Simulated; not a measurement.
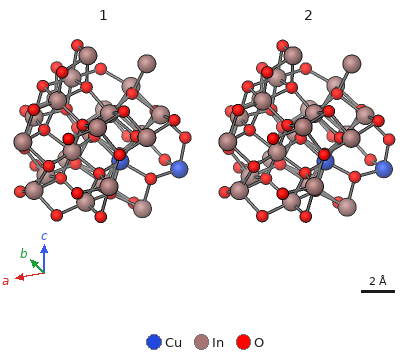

Two geometries of a defect cell of composition Cu$_{2}$In$_{30}$O$_{48}$, drawn at one scale. One is the start of a relaxation, the other its converged end. The picture is a ball-and-stick view of the atoms within 5.8 Å of the atom that moves most (axes of the cell of the calculation (origin shifted)), seen from a free direction.

The calculation used an electronic-structure code, DFT, PBEsol, PAW, plane waves. Settings: plane-wave cutoff 420 eV; k-point mesh 1 × 1 × 1; mesh shifted by (0.25, 0.25, 0.25); collinear spin; atoms relaxed in a fixed cell; force threshold 0.03 eV/Å; at most 80 steps.

Which one is relaxed?

Structure 2 is the relaxed one. An O atom moves most: 0.17 Å along [−1 −2 −3]. Largest moves by element: O 0.17 Å, In 0.10 Å, Cu 0.03 Å. The lattice vectors keep their values. Among the contacts that change: Cu–O 2.231 → 2.073 Å, Cu–O 2.194 → 2.043 Å, Cu–O 2.249 → 2.106 Å, Cu–O 2.162 → 2.026 Å. Bond angles that change, for instance: O–In–O 81.9° → 74.5°, O–In–O 82.9° → 76.0°, O–In–O 83.1° → 76.6°. Over 3 geometry steps the energy falls by 1.214 eV per cell of the calculation. Largest force component: 1.2 eV/Å at the start, 0.027 eV/Å at the end.

Time and hardware: the PBEsol relaxation behind this (80 atoms in its input) took 6 s of wall time on one NVIDIA GB200 GPU, with 8 threads of Arm Neoverse V2. Launch command: `dft run in.yaml --threads 8 --pin off --max-ram 118750MiB --runs-dir r --events-out ev --progress --plain --backend cuda --devices 0, --max-vram 170GiB`. The host was shared, and the program was a development build.
